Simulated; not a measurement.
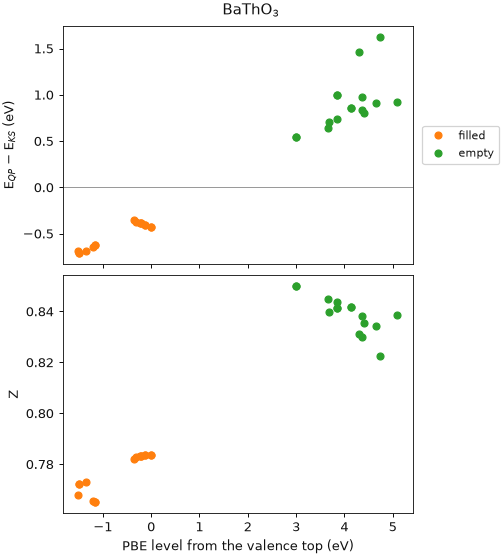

Quasiparticle corrections against the Kohn-Sham levels, at the k points for which they were computed, with the renormalisation factor Z below.

Structure: BaThO₃, space group Pm-3m, 5 atoms in the cell, perovskite type.

Method: G0W0 on DFT PBE, scalar-relativistic, plane waves, PAW, Godby-Needs plasmon pole, no spin polarisation, 4×4×4 k mesh, 420 eV cutoff.

Q: What are the Kohn-Sham and quasiparticle gaps on the mesh?

A: The gap on the mesh goes from 2.99 eV in PBE to 3.96 eV, an opening of 0.97 eV.

Q: What is Z at the band edges?

A: Z is 0.78 at the valence top and 0.85 at the conduction bottom.

These values hold for 338 empty bands and a screening cutoff of 140 eV on this mesh, not for the basis limit. Spin-orbit coupling is left out, which matters for Th.

Cost: the run behind this (5 atoms in its input) took 43 s (wall time) on 8 threads of Arm Neoverse V1, with a peak memory of 1.9 GiB. The host was shared with other jobs. The program was a development build.
